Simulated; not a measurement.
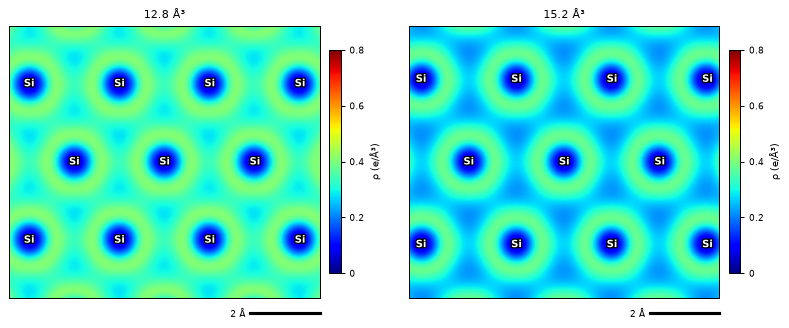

Si. The valence charge density (pseudo) of cells scaled evenly to different volumes (given per atom above each panel), on the (001) plane of each (indices in the axes of the cell below), at one length scale and on one colour scale.

A generated structure, not necessarily the stable one.

Computed with DFT, revPBE, plane waves (420 eV) with PAW, scalar-relativistic.

In a PAW calculation such maps are meaningful between the atoms, not at the nuclei.

The largest cell:

```cif
data_structure
_symmetry_space_group_name_H-M 'P 1'
_symmetry_Int_Tables_number 1
_cell_length_a 2.7634
_cell_length_b 2.7634
_cell_length_c 9.1667
_cell_angle_alpha 90.000
_cell_angle_beta 90.000
_cell_angle_gamma 120.000
_cell_volume 60.62
loop_
_atom_site_label
_atom_site_type_symbol
_atom_site_fract_x
_atom_site_fract_y
_atom_site_fract_z
_atom_site_occupancy
Si1 Si 0.00000 0.00000 0.00000 1
Si2 Si 0.00000 0.00000 0.50000 1
Si3 Si 0.33333 0.66667 0.25000 1
Si4 Si 0.66667 0.33333 0.75000 1
```

| volume (Å³/atom) | Si–Si contact in the plane (Å) | ρ at its midpoint (e/Å³) | pressure (GPa) | 
| --- | --- | --- | --- |
| 12.82 | 2.614 | 0.337 | 14.0 | 
| 14.57 | 2.728 | ? | ? | 
| 15.16 | 2.763 | 0.269 | −3.1 | 

**Estimate the missing row, and compare with the calculation.**

Over the known rows ln ρ falls by 1.51 per Å of Si–Si distance (the line through the two), which gives 0.284 e/Å³ at 2.728 Å; the calculation gives 0.284 e/Å³. For the pressure, a straight line in volume between the neighbouring rows gives 1.2 GPa; the calculation gives −0.1, lower because pressure rises ever faster on compression.

Run times: 3 timed runs behind this (revPBE equation of state; inputs of 4 atoms) took 2.1 to 2.4 s of wall time each, on 2 threads of Arm Neoverse V2. The hosts were shared, so the times are rough. The program was a development build.
